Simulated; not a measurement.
Given this structure, the geometry relaxed with DFT PBEsol, scalar-relativistic, plane waves, PAW; the starting structure was generated, so it need not be a known form of this composition, written in its standard cell:

```cif
data_structure
_symmetry_space_group_name_H-M 'R-3m:H'
_symmetry_Int_Tables_number 166
_cell_length_a 4.1229
_cell_length_b 4.1229
_cell_length_c 21.6321
_cell_angle_alpha 90.000
_cell_angle_beta 90.000
_cell_angle_gamma 120.000
_cell_volume 318.44
loop_
_atom_site_label
_atom_site_type_symbol
_atom_site_symmetry_multiplicity
_atom_site_Wyckoff_symbol
_atom_site_fract_x
_atom_site_fract_y
_atom_site_fract_z
_atom_site_occupancy
I1 I 3 a 0.00000 0.00000 0.00000 1
I2 I 6 c 0.00000 0.00000 0.22228 1
```

Predict the [201] zone-axis pattern (200 kV, kinematic, B = 1 Å²).

Answer. The spots form an oblique net whose two shortest vectors correspond to d = 3.39 Å and 1.34 Å, 82.0° apart. They are 1 0 -2 and -1 3 2. The pattern has symmetry 2. The lattice centring (R) removes all reflections that break −h + k + l = 3n; reflections such as 3 -3 -6, 3 0 -6 are allowed by the space group alone, but for these atoms absent or too weak to see.

Strongest reflections with d > 0.80 Å, one of each family (|F|² from tabulated Gaussian fits of the electron scattering factors, times a small damping for the curvature of the Ewald sphere):

```tsv
hkl	d (Å)	I (strongest = 100)
2 0 -4	1.695	100
0 3 0	1.190	52
2 -3 -4	1.309	50
1 0 -2	3.391	43
2 3 -4	0.810	9
1 -3 -2	1.339	6
```

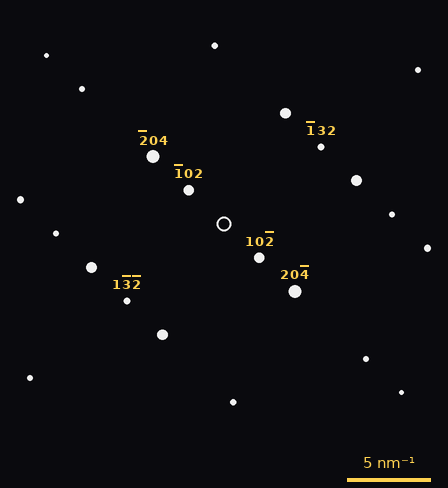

Calculated pattern, seen from the source side with [201] pointing towards the source.

The PBEsol cell relaxation behind this (3 atoms in its input) took 9.4 min of wall time on one thread (processor not recorded). The program was a development build.
